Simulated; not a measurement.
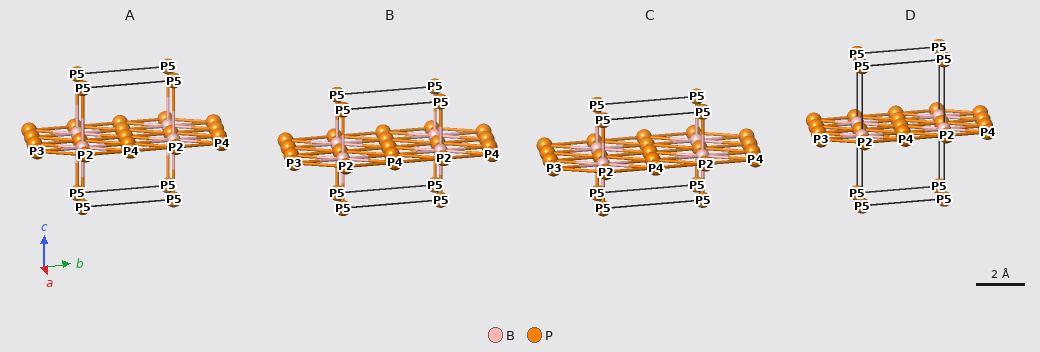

4 geometries from one relaxation of a crystal of BP4 (a generated structure, set up in P6/mmm) (coarse preliminary run), in shuffled order. Style: ball-and-stick. Shown: the cell of the calculation, from a free direction.

The calculation used DFT PBE, scalar-relativistic, plane waves, PAW. Set-up: plane-wave cutoff 420 eV; k-point mesh 6 × 6 × 4; occupations gaussian; smearing width 0.1 eV; no spin polarisation; cell and atoms relaxed; force threshold 0.04 eV/Å; at most 70 steps.

Put them in the order of the run, from the start to the converged end.

Answer. D, A, B, C. They are steps 0, 3, 6, 14, at +1085 meV per atom, +358 meV per atom, +55.3 meV per atom relative to the last. Over 11 accepted moves (14 points after the start) the energy falls by 1085 meV per atom. All forces vanish by symmetry, so only the cell relaxes. Pressure: 23.40 GPa at the start and 0.19 GPa at the end. The line search rejected the trial step at point 10 of the run, counted from 0. The SCF was repeated twice at an unchanged geometry on a basis and grid sized afresh for the cell, which shifted the energy by 17.5 meV per atom at most. No atom moves by more than 0.005 Å relative to the cell. The volume changes by −6.7 %, with a = b 4.083 → 4.957 Å (+21.4 %), c 5.881 → 3.723 Å (−36.7 %). Among the contacts that change: B–P 2.941 → 1.862 Å, B–P 2.042 → 2.479 Å, P–P 2.042 → 2.479 Å. New near contacts form, among them: B–P (2.94 → 1.86 Å). The space group stays P6/mmm (No. 191).

Limits of the set-up: without a dispersion correction the spacing of layers or molecules that only dispersion holds together is unreliable.

Cost: the PBE cell relaxation behind this (5 atoms in its input) took 32 s on one thread of Arm Neoverse V2, with a peak memory of 0.33 GiB. Launch command: `dft run input.yaml --threads 1 --pin off --max-ram 2560MiB --backend cpu --events-out ev --progress --plain --runs-dir out`. The host was shared with other jobs. The program was a development build.
